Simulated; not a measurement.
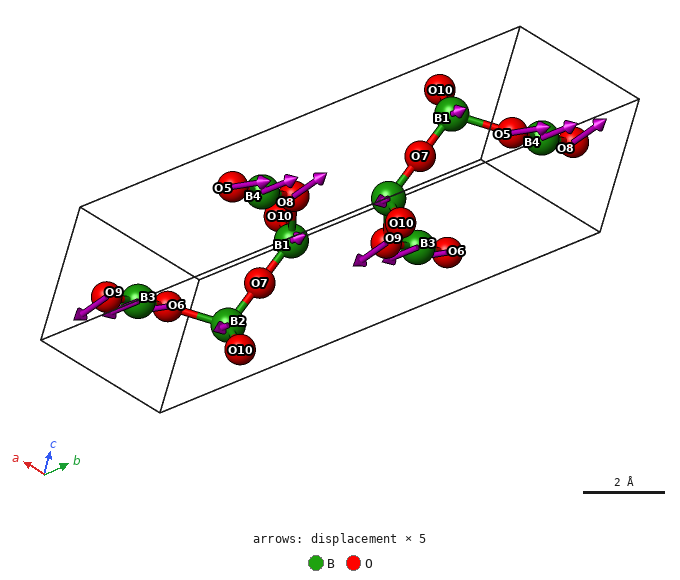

A relaxation of crystalline B₂O₃ (built on the Sc2Se3-15 type type). The starting structure is drawn; purple arrows show the displacements (the part carried along by the change of the cell is left out), magnified 5 times.

Style: ball-and-stick. Shown: the conventional cell (2 times the calculation's cell), from a free direction. Lengths and directions refer to the drawn axes.

Computed with DFT, r2SCAN+rVV10, plane waves, PAW.

Input
```yaml
crystal:
  lattice:
    - [2.2966121831, -7.0661818166, -0.4099806601]
    - [2.2966121831, 7.0661818166, -0.4099806601]
    - [-2.2865426831, 0.0, 4.9867009506]
  atoms:
    - { symbol: B, position: [0.7994201664, 0.2005798336, 0.75] }
    - { symbol: B, position: [0.2005798336, 0.7994201664, 0.25] }
    - { symbol: B, position: [0.631243001, 0.368756999, 0.25] }
    - { symbol: B, position: [0.368756999, 0.631243001, 0.75] }
    - { symbol: O, position: [0.0549115597, 0.3131051051, 0.6614223308] }
    - { symbol: O, position: [0.9450884403, 0.6868948949, 0.3385776692] }
    - { symbol: O, position: [0.5, 0.0, 0.5] }
    - { symbol: O, position: [0.6868948949, 0.9450884403, 0.8385776692] }
    - { symbol: O, position: [0.3131051051, 0.0549115597, 0.1614223308] }
    - { symbol: O, position: [0.0, 0.5, 0.0] }
kpoints:
  mp_grid: { grid: [6, 6, 6] }
hamiltonian:
  xc: r2scan
  dispersion: rvv10
scf:
  occupations: { method: fermi_dirac, width: 0.03 }
relax:
  f_tol: 0.01
  cell: {}
  max_steps: 120
output:
  write_density: true
  write_potential: true
  elf: true
  volumetric_format: npy
```

Launched with:
```bash
dft run input.yaml --threads 4 --pin off --max-ram 4608MiB --backend cpu --events-out ev --progress --plain --runs-dir out
```

### Describe the change and its energy.

The largest moves relative to the cell, 0.24 Å, are those of O5, O6, O8 and O9. O5 goes along [−1 2 −1]. By element the largest moves are O 0.24 Å, B 0.23 Å. The volume changes by −16.6 %, with a 4.666 → 4.609 Å (−1.2 %), b 14.132 → 12.162 Å (−13.9 %), c 4.763 → 4.741 Å (−0.5 %), β 108.8° → 111.2°. Near-neighbour distances that change, for instance: B3–O6 1.263 → 1.257 Å, B1–O5 1.571 → 1.567 Å. The space group stays C2/c (No. 15). After 13 accepted moves (15 points after the start) the energy has fallen by 8.1 meV per atom. The largest force component goes from 0.38 to 0.0011 eV/Å. The pressure goes from −1.53 to 0.00 GPa. At 2 points the geometry stayed and the basis and grid were re-selected for the new cell (energy shift of 1.2 meV per atom at most each time).

Time and hardware: the r2SCAN+rVV10 relaxation behind this (10 atoms in its input) took 3.4 min on 4 threads of Arm Neoverse V2, with a peak memory of 1.5 GiB. The host was shared with other jobs. The program was a development build.
